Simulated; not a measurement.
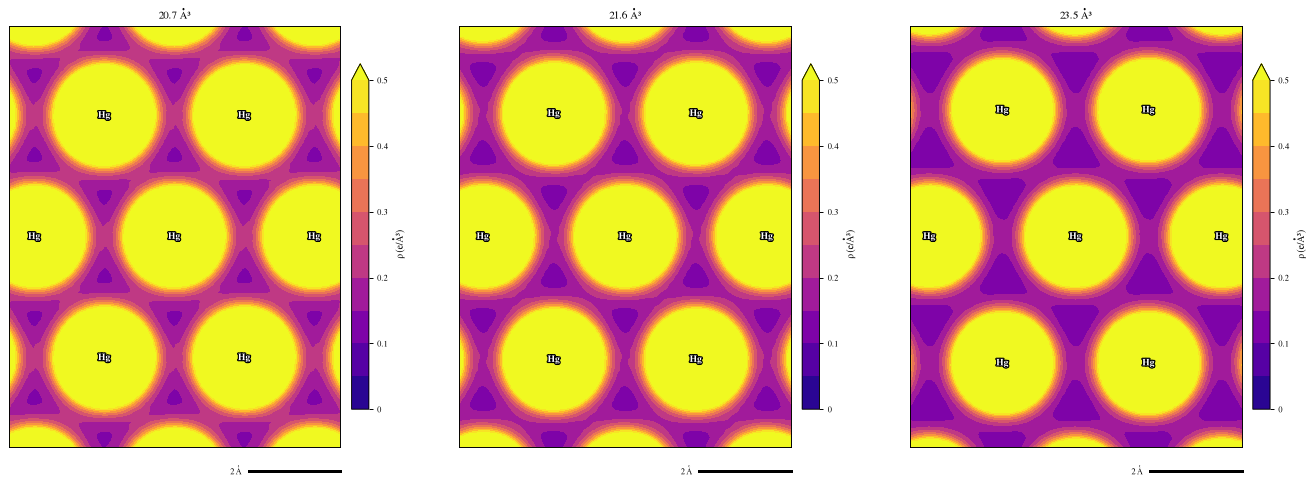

Hg. The valence charge density (pseudo) of cells scaled evenly to different volumes (given per atom above each panel), on the (001) plane of each (indices in the axes of the cell below), at one length scale and on one colour scale.

A generated structure, not necessarily the stable one.

Theory: DFT, PBEsol, plane waves (420 eV) with PAW, scalar-relativistic.

In a PAW calculation such maps are meaningful between the atoms, not at the nuclei.

The largest cell:

```cif
data_structure
_symmetry_space_group_name_H-M 'P 1'
_symmetry_Int_Tables_number 1
_cell_length_a 3.2726
_cell_length_b 3.2726
_cell_length_c 10.9352
_cell_angle_alpha 90.000
_cell_angle_beta 90.000
_cell_angle_gamma 120.000
_cell_volume 101.42
loop_
_atom_site_label
_atom_site_type_symbol
_atom_site_fract_x
_atom_site_fract_y
_atom_site_fract_z
_atom_site_occupancy
Hg1 Hg 0.00000 0.00000 0.00000 1
Hg2 Hg 0.00000 0.00000 0.50000 1
Hg3 Hg 0.33333 0.66667 0.25000 1
Hg4 Hg 0.66667 0.33333 0.75000 1
```

| volume (Å³/atom) | Hg–Hg contact in the plane (Å) | ρ at its midpoint (e/Å³) | 
| --- | --- | --- |
| 20.66 | 3.057 | 0.212 | 
| 21.60 | 3.102 | 0.196 | 
| 23.48 | 3.190 | 0.169 | 
| 24.42 | 3.232 | ? | 
| 25.36 | 3.273 | 0.142 | 

Q: Estimate the missing row, and compare with the calculation.

A: Over the known rows ln ρ falls by 1.84 per Å of Hg–Hg distance (a least-squares line), which gives 0.154 e/Å³ at 3.232 Å; the calculation gives 0.152 e/Å³.

Run times: 5 timed runs behind this (inputs of 4 atoms) took 6.4 to 8.1 s of wall time each (median 6.9 s), on 2 threads of Intel Xeon Platinum 8259CL (Skylake/Cascade Lake). The hosts were shared, and the program was a development build.
